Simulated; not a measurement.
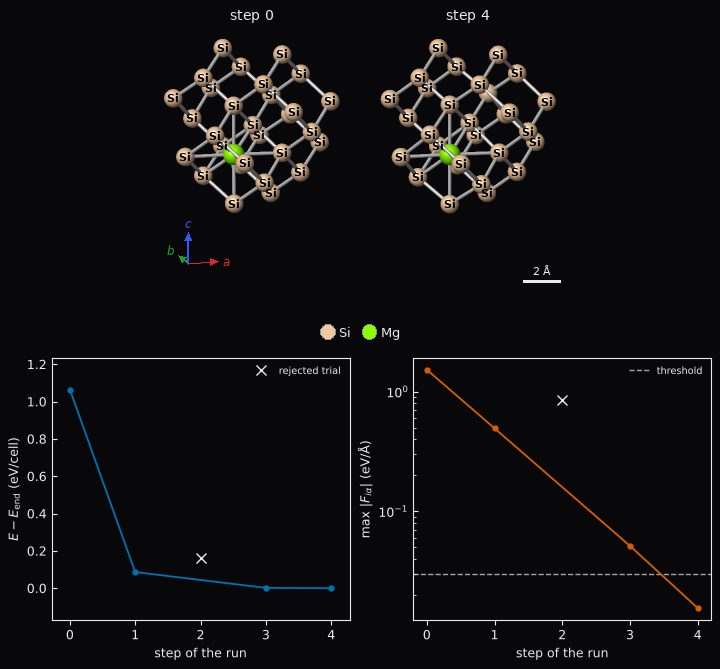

First and last geometry of a relaxation of a defect cell of composition Si64Mg, with the history of the run. A ball-and-stick model of the atoms within 5.0 Å of the atom that moves most (axes of the cell of the calculation (origin shifted)), seen slightly off an axis.

These are results of an electronic-structure code, DFT, PBEsol, PAW, plane waves, not measurements. (plane-wave cutoff 420 eV; k-point mesh 1 × 1 × 1; mesh shifted by (0.25, 0.25, 0.25); no spin polarisation; atoms relaxed in a fixed cell; force threshold 0.03 eV/Å; at most 80 steps)

### Read the history and describe the run.

It converged. Over 3 accepted moves (4 points after the start) the energy falls by 1.065 eV per cell of the calculation. The largest force component goes from 1.5 to 0.016 eV/Å. The line search rejected the trial step at point 2 of the run, counted from 0. A Si atom moves most: 0.17 Å along [1 2 2]. By element the largest moves are Si 0.17 Å, Mg 0.01 Å. The cell stays as it was. Near-neighbour distances that change, for instance: Mg–Si 2.330 → 2.496 Å, Mg–Si 2.365 → 2.503 Å, Si–Si 2.310 → 2.442 Å, Si–Si 2.310 → 2.415 Å. Among the angles between lasting bonds that change: Si–Si–Si 108.0° → 114.0°, Si–Si–Si 108.9° → 113.9°, Si–Si–Si 109.9° → 106.2°.

The PBEsol relaxation behind this (65 atoms in its input) needed 43 s of wall time on 7 threads of Arm Neoverse V2. The command was `dft run in.yaml --threads 7 --pin off --max-ram 13300MiB --runs-dir r --events-out ev --progress --plain`. The host was shared, and the program was a development build.
